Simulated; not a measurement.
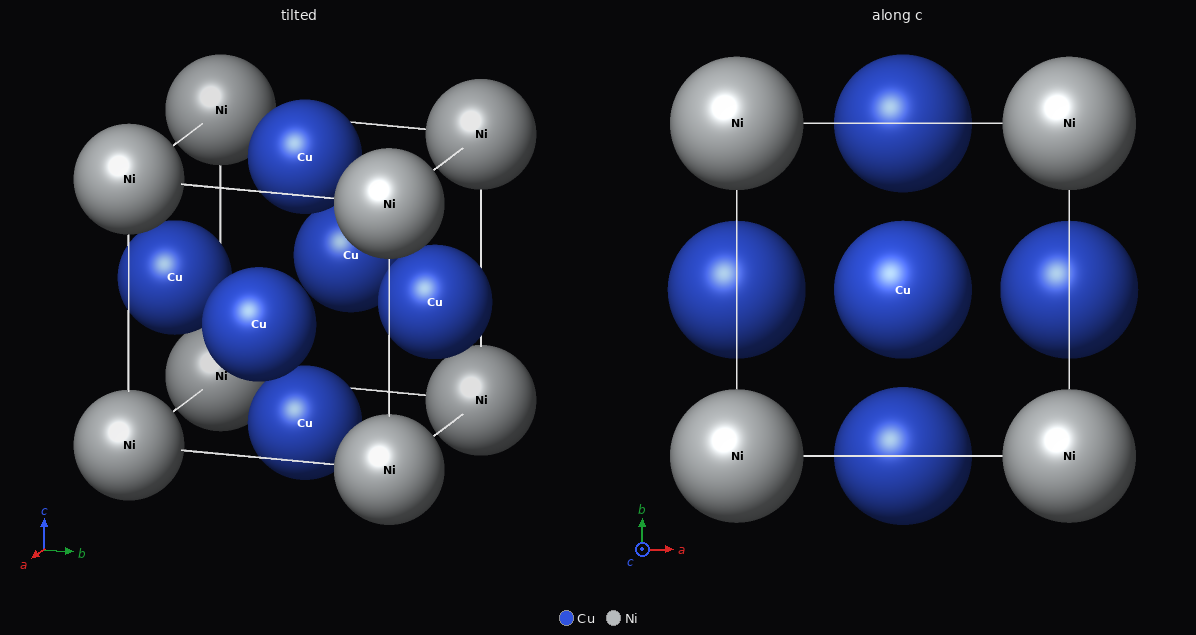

An orthographic spheres-only view of the structure, slightly off an axis and along the c axis. The parallelepiped is the conventional unit cell.

Cu3Ni, Cu₃Au (L1₂) type, space group Pm-3m (No. 221), a = 3.596 Å, b = 3.596 Å, c = 3.596 Å, α = 90.00°, β = 90.00°, γ = 90.00°. The model was built from a structure type filled with these elements by a generator (whether the compound takes this form wasn't checked). Earlier steps of the study, as a rule a relaxation of our own, may have changed the cell and positions, so they can lie some per cent off the listed ones. It was run through an electronic-structure code as a DFT input.

This one geometry was computed with an electronic-structure code (DFT, plane waves, PAW) at three levels of theory: PBE, r2SCAN and LDA.

Which level gives the highest pressure at this volume, and what does that say about its equilibrium volume?

Answer. Highest: PBE (0.0 GPa), which points to the largest equilibrium volume. Lowest, with the smallest volume: LDA (-14.8 GPa). Levels within 0.5 GPa of each other can't be told apart.

How does the band gap change with the level of theory?

Answer. All levels give a metal.

Collect the results in a table.

Answer.
| level | cutoff (eV) | k-mesh of the run's cell | gap (eV) | pressure (GPa) |
| --- | --- | --- | --- | --- |
| PBE | 420 | 14×14×14 | metal | 0.0 |
| r2SCAN | 500 | 14×14×14 | metal | -7.0 |
| LDA | 420 | 14×14×14 | metal | -14.8 |

Gaps are taken on the k-mesh, the band path or extra points of each run.

Wall times with 4 atoms in the input: PBE single point, 55 s; LDA single point, 61 s; r2SCAN single point, 93 s. They ran on one thread of Arm Neoverse V2. Launch command: `dft run input.yaml --threads 1 --pin off --max-ram 2560MiB --backend cpu --events-out ev --progress --plain --runs-dir out`. This isn't a like-for-like benchmark. The hosts were shared, and the program was a development build.
